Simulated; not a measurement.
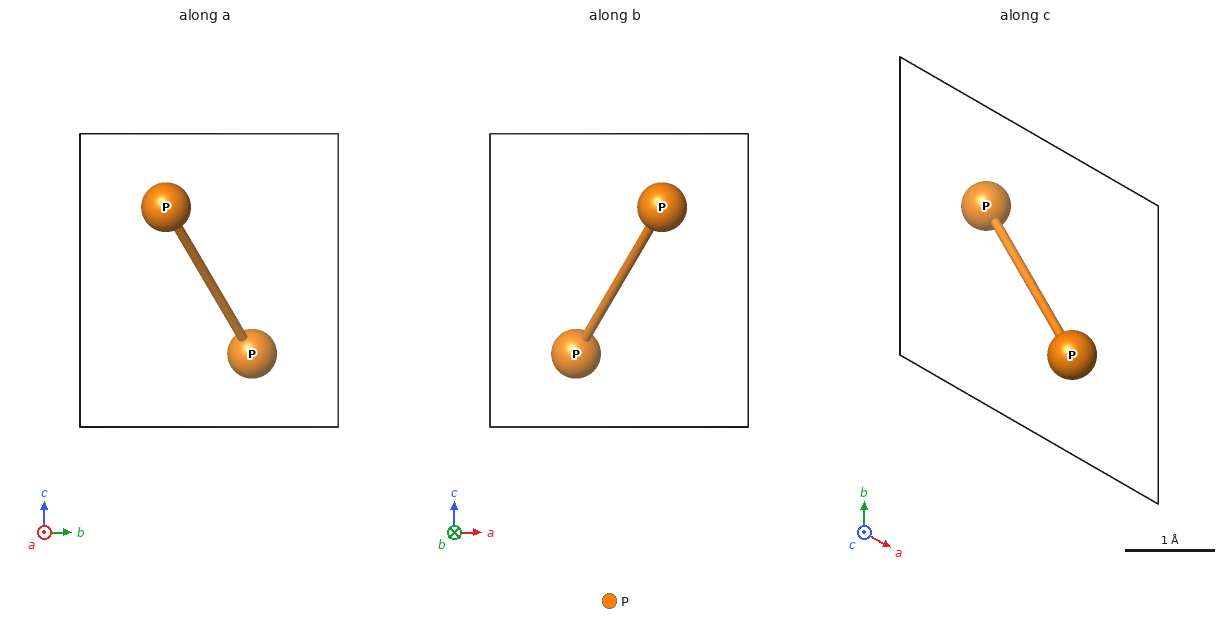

Drawn in the ball-and-stick manner and seen along the a axis, along the b axis and along the c axis. Lines trace the edges of the conventional unit cell.

Lattice parameters: a = 3.371 Å, b = 3.371 Å, c = 3.313 Å, α = 90.00°, β = 90.00°, γ = 120.00°.

Give the structure in the form of a table of Wyckoff sites.

Space group P6_3/mmc (No. 194).
```
atom  site       x       y       z
   P    2c  0.3333  0.6667  0.2500
```

It goes back to a structure type filled with this element by a generator (whether the element takes this form wasn't checked). Earlier steps of the study may have refined or changed the cell and positions. A calculation with the program used it as input.

At this level of theory the cell isn't at rest (stretched, at -6 GPa), so its distances can differ from those at equilibrium, the more so the softer the solid.

The PBE equation of state behind this (2 atoms in its input) needed 8.6 s of wall time on one thread (processor not recorded). The program was a development build.
